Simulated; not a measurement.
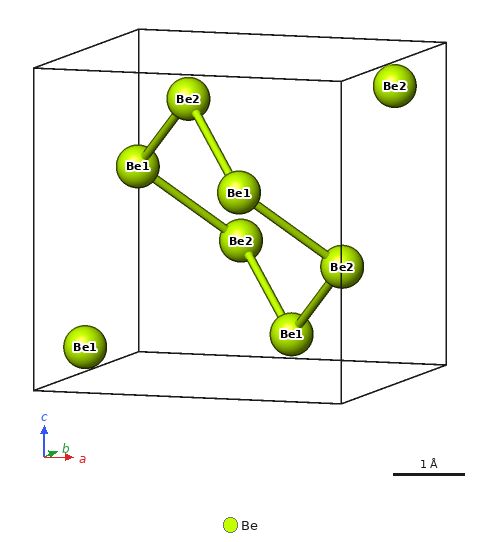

The structure (ball-and-stick view of the cell 4 times as large as that of the calculation, set on its symmetry axes, seen slightly off an axis; atoms are numbered from 1 in the order of the input). Near neighbours in the crystal (not all of them lie inside the picture): Be has 4 Be at 2.00 Å.

**Two runs on Be**

System: Be (Fd-3m, 2 atoms in the cell).
Method of the first run: DFT, LDA (PW92), plane waves (420 eV) with PAW, scalar-relativistic, no spin polarisation.

Text and figures count atoms from 1; the logs count them from 0 in places.

**Input file, the first run**
```yaml
crystal:
  lattice:
    - [0.0, 2.3121414435, 2.3121414435]
    - [2.3121414435, 0.0, 2.3121414435]
    - [2.3121414435, 2.3121414435, 0.0]
  atoms:
    - { symbol: Be, position: [0.125, 0.125, 0.125] }
    - { symbol: Be, position: [0.875, 0.875, 0.875] }
hamiltonian:
  xc: lda
  pseudopotentials:
    kind: paw
    paw:
      Be: "pseudopotentials/Be.paw"
basis:
  ecutwfc: 420
  fft_grid_basis: typed
kpoints:
  mp_grid: { grid: [13, 13, 13], shift: [0, 0, 0] }
magnetization:
  spin_polarized: false
scf:
  occupations: { method: fermi_dirac, width: 0.1 }
  lower_state_search: "off"
output:
  stress: true
```

Hardware: 2 threads of an x86-64 CPU, shared host.

**Output, shortened to warnings, some set-up lines, iterations and results (the first run)**
```
Warning: [file] the record states the generating functional pbe (its physics header spells it `PBE`), which answers neither for hamiltonian.xc's functional nor for the lda family's — results may be inconsistent (PPs are generated against a specific XC)
Basis set: ecut = 420 eV, 531 PW (Γ)
Symmetry: 48 space group operations
k-points: 84 of 2197
Initial density: superposition of atomic densities (neutral atoms: chi_scale 0, normalization atom), corrected by the library's trained network
[...]
SCF iter   1: F=—  HF=-172.923994 eV  |F-HF|=—  |Δ(HF+E_count)|=         —  Δρ=2.95e-3  dr2=1.23e-3  ethr=1.77e-3  ⟨swp⟩=5.3  Hψ=4593  notcnv=0
SCF iter   2: F=—  HF=-172.924411 eV  |F-HF|=—  |Δ(HF+E_count)|=   4.16e-4  Δρ=1.49e-3  dr2=2.99e-4  ethr=3.08e-5  ⟨swp⟩=1.2  Hψ=1197  notcnv=0
SCF iter   3: F=—  HF=-172.924592 eV  |F-HF|=—  |Δ(HF+E_count)|=   1.81e-4  Δρ=4.54e-5  dr2=5.28e-7  ethr=7.48e-6  ⟨swp⟩=2.0  Hψ=647  notcnv=0
SCF iter   4: F=—  HF=-172.924592 eV  |F-HF|=—  |Δ(HF+E_count)|=   2.10e-7  Δρ=3.96e-6  dr2=2.71e-9  ethr=1.32e-8  ⟨swp⟩=2.0  Hψ=656  notcnv=0
SCF iter   5: F=-172.924592 eV  HF=-172.924592 eV  |F-HF|=1.36e-12  |Δ(HF+E_count)|=  4.90e-10  Δρ=4.60e-7  dr2=2.07e-11  ethr=6.77e-11  ⟨swp⟩=2.0  Hψ=683  notcnv=0
SCF iter   6: F=-172.924592 eV  HF=-172.924592 eV  |F-HF|=1.14e-13  |Δ(HF+E_count)|=  2.16e-12  Δρ=5.36e-9  dr2=4.05e-15  ethr=1.00e-12  ⟨swp⟩=1.0  Hψ=1245  notcnv=0
SCF 1 converged in 6 iterations: F = -172.924592 eV  dr2 = 4.05e-15
SCF converged after 6 iterations
Free energy (F): -172.924592 eV
Harris-Foulkes:  -172.924592 eV  (|F-HF|=1.14e-13)
Internal energy: -172.898750 eV  (E = F + TS)
E sigma→0 (E₀):  -172.911671 eV
Entropy (-TS):   -0.025842 eV (-12.921 meV/atom)
Fermi energy:    3.285201 eV
--- Per-component energies (eV) ---
  E_band       = 1.081212
  E_kinetic    = 35.275690
  E_local      = -8.334543  (includes V_loc(G=0)·N_el)
  E_nonlocal   = 12.533984
  E_hartree    = 1.303001
  E_xc         = -36.066447
  E_vxc        = -37.581562  (∫ρ·V_xc dr)
  E_paw        = -110.574783  (= ΣΔE_a)
  E_vpaw       = -3.418357  (= ΣTr[D̂ρ^β])
  E_aug_tail   = -0.000001  (compensation charges beyond the density's cutoff)
  E_ewald      = -67.096226
  E_core_change = 0.060574  (= ΣΔE_core)
  E_smearing   = -0.025842  (= −TS)
  E_closure    = 0.000000  (closes the sum)
  Σ components = -172.924592   (vs F -172.924592, Δ=0.00e0)
--- Stress (GPa, compression-positive) ---
        7.515655       0.000000       0.000000
        0.000000       7.515655       0.000000
        0.000000      -0.000000       7.515655
  P = ⅓ Tr σ = 7.5157 GPa (75.157 kbar)
```

The input of the second run differs as follows (lines with − go, lines with + come):
```diff
-    - [0.0, 2.3121414435, 2.3121414435]
-    - [2.3121414435, 0.0, 2.3121414435]
-    - [2.3121414435, 2.3121414435, 0.0]
+    - [0.0, 2.3801842942, 2.3801842942]
+    - [2.3801842942, 0.0, 2.3801842942]
+    - [2.3801842942, 2.3801842942, 0.0]
```

What does this change do to the results?

With the same functional and potentials, the second run lies 32.4 meV per atom lower. The pressure goes from 7.52 to 2.05 GPa. The volume per atom goes from 12.36 to 13.48 Å³. The number of SCF iterations is the same.

**Output, shortened to warnings, some set-up lines, iterations and results (the second run)**
```
Warning: [file] the record states the generating functional pbe (its physics header spells it `PBE`), which answers neither for hamiltonian.xc's functional nor for the lda family's — results may be inconsistent (PPs are generated against a specific XC)
Basis set: ecut = 420 eV, 531 PW (Γ)
Symmetry: 48 space group operations
k-points: 84 of 2197
Initial density: superposition of atomic densities (neutral atoms: chi_scale 0, normalization atom), corrected by the library's trained network
[...]
SCF iter   1: F=—  HF=-172.988691 eV  |F-HF|=—  |Δ(HF+E_count)|=         —  Δρ=2.96e-3  dr2=1.44e-3  ethr=1.77e-3  ⟨swp⟩=5.4  Hψ=4623  notcnv=0
SCF iter   2: F=—  HF=-172.989176 eV  |F-HF|=—  |Δ(HF+E_count)|=   4.84e-4  Δρ=1.50e-3  dr2=3.52e-4  ethr=3.60e-5  ⟨swp⟩=1.2  Hψ=1191  notcnv=0
SCF iter   3: F=—  HF=-172.989386 eV  |F-HF|=—  |Δ(HF+E_count)|=   2.10e-4  Δρ=4.42e-5  dr2=5.80e-7  ethr=8.79e-6  ⟨swp⟩=2.0  Hψ=642  notcnv=0
SCF iter   4: F=—  HF=-172.989386 eV  |F-HF|=—  |Δ(HF+E_count)|=   2.84e-7  Δρ=3.43e-6  dr2=2.05e-9  ethr=1.45e-8  ⟨swp⟩=2.1  Hψ=653  notcnv=0
SCF iter   5: F=-172.989386 eV  HF=-172.989386 eV  |F-HF|=4.95e-12  |Δ(HF+E_count)|=  7.22e-10  Δρ=3.69e-7  dr2=1.56e-11  ethr=5.13e-11  ⟨swp⟩=2.2  Hψ=683  notcnv=0
SCF iter   6: F=-172.989386 eV  HF=-172.989386 eV  |F-HF|=1.42e-13  |Δ(HF+E_count)|=  5.43e-12  Δρ=2.82e-9  dr2=1.28e-15  ethr=1.00e-12  ⟨swp⟩=1.0  Hψ=1250  notcnv=0
SCF 1 converged in 6 iterations: F = -172.989386 eV  dr2 = 1.28e-15
SCF converged after 6 iterations
Free energy (F): -172.989386 eV
Harris-Foulkes:  -172.989386 eV  (|F-HF|=1.42e-13)
Internal energy: -172.962159 eV  (E = F + TS)
E sigma→0 (E₀):  -172.975773 eV
Entropy (-TS):   -0.027227 eV (-13.613 meV/atom)
Fermi energy:    2.727261 eV
--- Per-component energies (eV) ---
  E_band       = -0.596587
  E_kinetic    = 33.695679
  E_local      = -9.290630  (includes V_loc(G=0)·N_el)
  E_nonlocal   = 12.138650
  E_hartree    = 1.450755
  E_xc         = -35.405256
  E_vxc        = -36.756551  (∫ρ·V_xc dr)
  E_paw        = -110.433799  (= ΣΔE_a)
  E_vpaw       = -3.285243  (= ΣTr[D̂ρ^β])
  E_aug_tail   = -0.000001  (compensation charges beyond the density's cutoff)
  E_ewald      = -65.178131
  E_core_change = 0.060574  (= ΣΔE_core)
  E_smearing   = -0.027227  (= −TS)
  E_closure    = 0.000000  (closes the sum)
  Σ components = -172.989386   (vs F -172.989386, Δ=0.00e0)
--- Stress (GPa, compression-positive) ---
        2.051453       0.000000       0.000000
       -0.000000       2.051453       0.000000
        0.000000      -0.000000       2.051453
  P = ⅓ Tr σ = 2.0515 GPa (20.515 kbar)
```

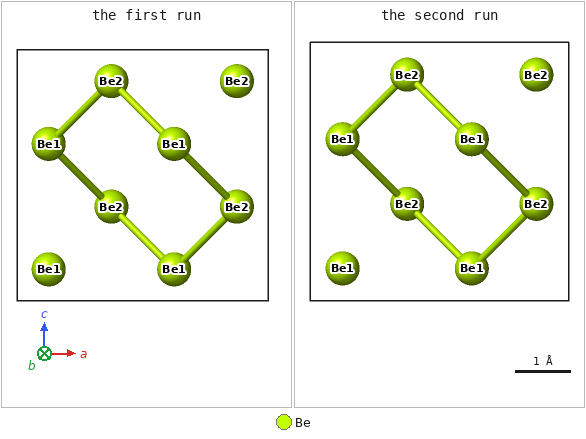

The two input geometries at one scale (ball-and-stick view of the cell 4 times as large as that of the calculation, set on its symmetry axes, along the b axis). The atoms keep their places relative to the cell (all moves are under 0.005 Å). Cell: a = b = c 4.624 → 4.760 Å (+2.9 %). Volume +9.1 %. Among the contacts that change: Be1–Be2 2.002 → 2.061 Å.

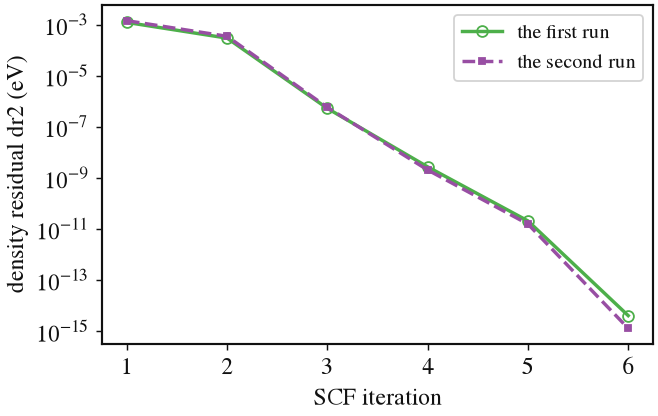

Convergence of the two runs: density residual dr2 against the SCF iteration. The first run takes 6 iterations in all, and the second run takes 6.

**The two runs side by side**

| quantity | the first run | the second run |
| --- | --- | --- |
| outcome | converged | converged |
| free energy per atom (eV) | −86.4623 | −86.4947 |
| energy per atom, smearing taken to zero (eV) | −86.4558 | −86.4879 |
| pressure (GPa) | 7.52 | 2.05 |
| volume per atom (Å³) | 12.36 | 13.48 |
| SCF iterations | 6 | 6 |
| irreducible k-points | 84 | 84 |
| plane waves at Γ | 531 | 531 |

For both runs: Warnings: the PAW datasets were made with another functional. For the first run: The cell is under a pressure of 7.5 GPa at this level, so it is not at its volume of zero pressure.

Cost: of two timed runs behind this (inputs of 2 atoms), the shorter took 0.29 s of wall time and the longer 0.3 s, on 2 threads (processor not recorded). The program was a development build.
